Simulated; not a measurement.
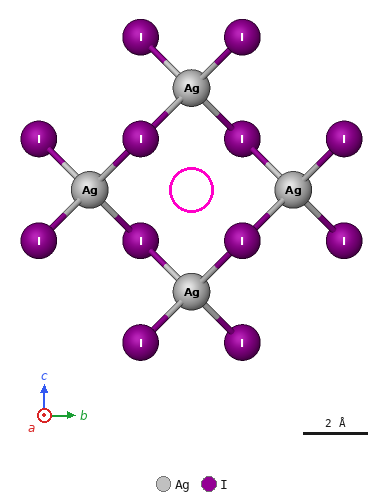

Perfect AgI. A ball-and-stick model of the atoms within 6.0 Å of one point, in a slice 3.4 Å thick across the line of sight, seen along the a axis.

Theory: DFT, PBEsol, PAW, plane waves. Settings: plane-wave cutoff 420 eV; k-point mesh 1 × 1 × 1; mesh shifted by (0.25, 0.25, 0.25); collinear spin. Fermi-Dirac smearing of 0.01 eV. The axes drawn are those of the host's conventional cell.

An extra silver atom is put between the host's atoms (an interstitial) at the ringed place, in charge state 0. The supercell has 64 sites, and the atoms are relaxed at the host's cell.

> How do the neighbours respond?

The Ag atom starts at a place that has, in the undisturbed host, about 4 I at 2.79 to 2.80 Å, 6 Ag at 3.22 to 3.23 Å around it and ends with 6 Ag at 2.96 to 2.99 Å, 4 I at 3.11 Å. Of the host's atoms, a silver atom moves furthest from its site, by 0.38 Å. The cell's net moment is 0.99 μB.

The relaxed defect, seen from the same direction:

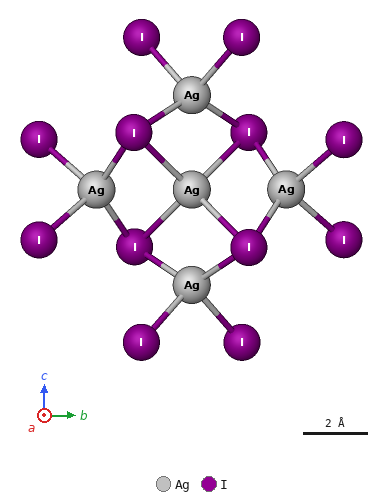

Run time: the PBEsol relaxation behind this (65 atoms in its input) took 27 s on one NVIDIA GB300 GPU, with 8 threads of Arm Neoverse V2. Command: `dft run in.yaml --threads 8 --pin off --max-ram 118750MiB --runs-dir r --events-out ev --progress --plain --backend cuda --devices 0,`. The machine was shared, and the program was a development build.
